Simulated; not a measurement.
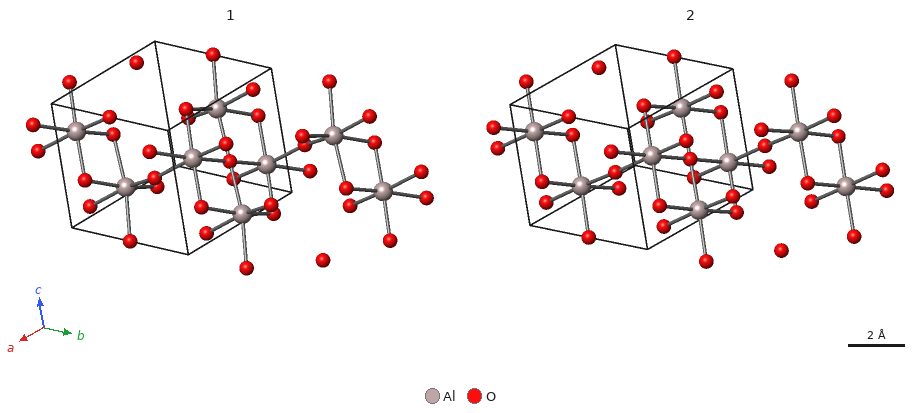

Two geometries of solid Al$_{2}$O$_{3}$ (built on the Sc2Se3-15 type type), drawn at one scale. One is the start of a relaxation, the other its converged end. Style: ball-and-stick. Shown: the cell of the calculation, repeated 1 × 2 × 1 with one cell outlined, from a free direction.

Computed with DFT, PBEsol, plane waves, PAW. Settings: plane-wave cutoff 420 eV; k-point mesh 6 × 6 × 6; occupations fermi dirac; smearing width 0.03 eV; no spin polarisation; cell and atoms relaxed; force threshold 0.01 eV/Å; at most 120 steps.

Which geometry has the lower energy?

Answer. Structure 1 is the relaxed one. The largest moves relative to the cell, 0.17 Å, are those of O atoms. Largest moves by element: O 0.17 Å, Al 0.13 Å. The drawn cell changes as follows: a = b 4.746 → 4.753 Å (+0.1 %), c 4.724 → 4.817 Å (+2.0 %), α 99.8° → 101.4°, β 99.8° → 101.4°, γ 119.2° → 116.4°; the volume changes by +3.4 %. Among the contacts that change: Al–O 1.948 → 2.043 Å, Al–O 1.925 → 1.855 Å, Al–O 1.896 → 1.847 Å, Al–O 1.911 → 1.883 Å. Bond angles that change, for instance: O–Al–O 93.8° → 106.9°, Al–O–Al 175.2° → 162.8°, O–Al–O 176.0° → 163.9°. The space group stays C2/c (No. 15). Over 8 accepted moves (11 points after the start) the energy falls by 77.9 meV per atom. Largest force component: 1.7 eV/Å at the start, 0.00013 eV/Å at the end. The pressure goes from −1.69 to 0.00 GPa. The SCF was repeated 3 times at an unchanged geometry on a basis and grid sized afresh for the cell, which shifted the energy by 2.6 meV per atom at most. The run took 36 s on 4 threads of Intel(R) Xeon(R) Platinum 8259CL CPU @ 2.50GHz (Skylake/Cascade Lake) (shared host), peak memory 0.57 GiB.
